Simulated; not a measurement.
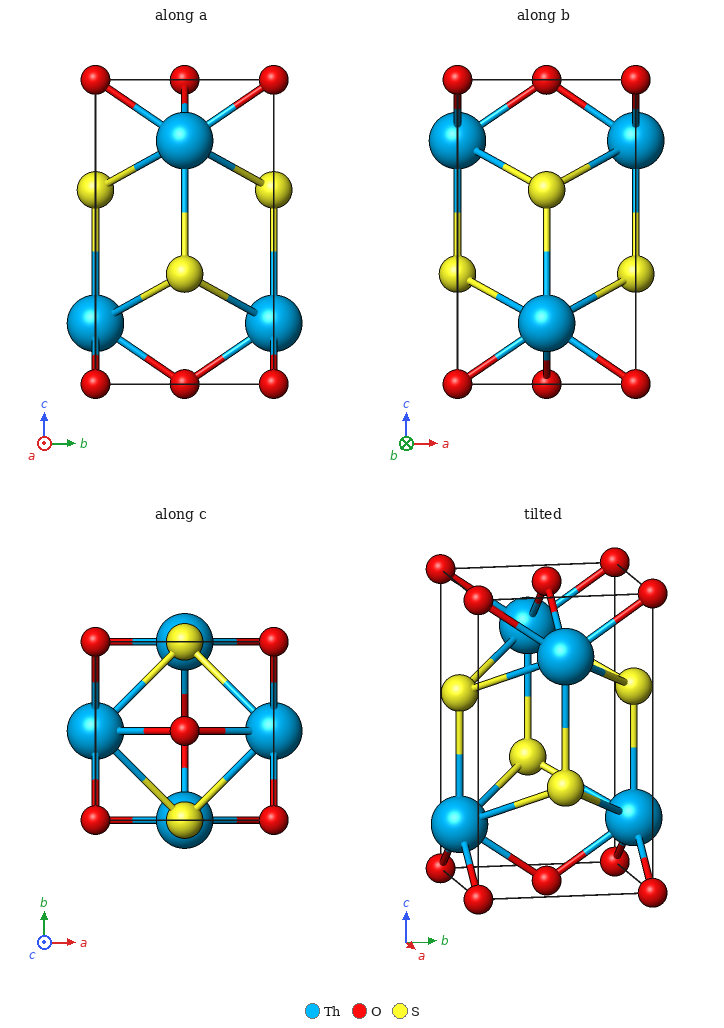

Structure drawing (ball-and-stick), viewed along the a axis, along the b axis, along the c axis and slightly off an axis. The wireframe shows the conventional unit cell.

Lattice parameters: a = 3.9811 Å, b = 3.9811 Å, c = 6.7933 Å, α = 90.000°, β = 90.000°, γ = 90.000°.

**Record the structure as a CIF in P1 with every atom of the cell, with free fractional coordinates to two decimals.**

```cif
data_structure
_symmetry_space_group_name_H-M 'P 1'
_symmetry_Int_Tables_number 1
_cell_length_a 3.9811
_cell_length_b 3.9811
_cell_length_c 6.7933
_cell_angle_alpha 90.000
_cell_angle_beta 90.000
_cell_angle_gamma 90.000
_cell_volume 107.67
loop_
_atom_site_label
_atom_site_type_symbol
_atom_site_fract_x
_atom_site_fract_y
_atom_site_fract_z
_atom_site_occupancy
Th1 Th 0.50 0.00 0.20 1
Th2 Th 0.00 0.50 0.80 1
O1 O 0.00 0.00 0.00 1
O2 O 0.50 0.50 0.00 1
S1 S 0.50 0.00 0.64 1
S2 S 0.00 0.50 0.36 1
```

The model was built from a structure type known for this compound. It was relaxed at fixed volume with DFT PBE, scalar-relativistic, plane waves, PAW.

Time and hardware: the PBE fixed-volume relaxation behind this (6 atoms in its input) took 3.7 s (wall time) on 8 threads of Arm Neoverse V2, with a peak memory of 0.58 GiB. The host was shared with other jobs. The program was a development build.
